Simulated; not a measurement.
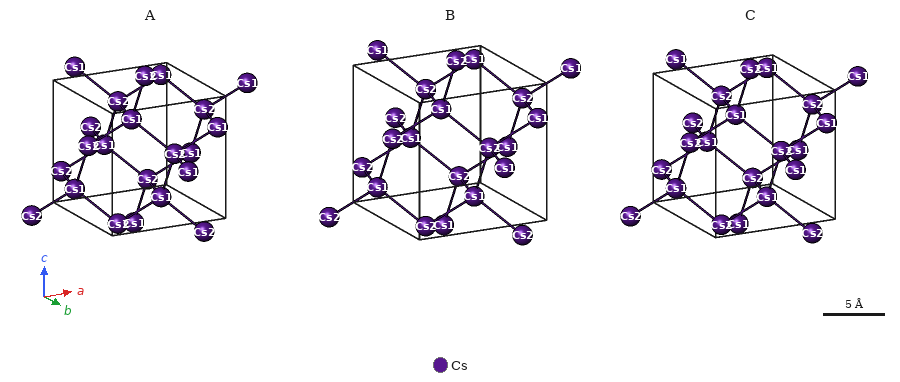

3 geometries from one relaxation of a crystal of Cs (a generated structure, set up in Fd-3m), in shuffled order. The picture is a ball-and-stick view of the conventional cell (4 times the calculation's cell), seen from a free direction. Lengths and directions refer to the drawn axes.

Phase: diamond.

Level of theory: DFT, RPBE, plane waves (420 eV) with PAW, scalar-relativistic. (plane-wave cutoff 420 eV; k-point mesh 5 × 5 × 5; occupations fermi dirac; smearing width 0.1 eV; no spin polarisation; cell and atoms relaxed; force threshold 0.01 eV/Å; at most 60 steps)

Order the frames from highest to lowest energy.

A, C, B. They are steps 0, 2, 5, at +52.3 meV per atom, +16.2 meV per atom relative to the last. No atom moves by more than 0.005 Å relative to the cell. The volume changes by +41.3 %, with a = b = c 10.605 → 11.899 Å (+12.2 %). Near-neighbour distances that change, for instance: Cs1–Cs2 4.592 → 5.153 Å. The space group stays Fd-3m (No. 227). Over 4 accepted moves (5 points after the start) the energy falls by 52.3 meV per atom. All forces vanish by symmetry, so only the cell relaxes. The pressure goes from 0.32 to 0.02 GPa. At 1 point the geometry stayed and the basis and grid were re-selected for the new cell (energy shift of 1.4 meV per atom at most each time). The run took roughly 10 core-seconds on a shared host.
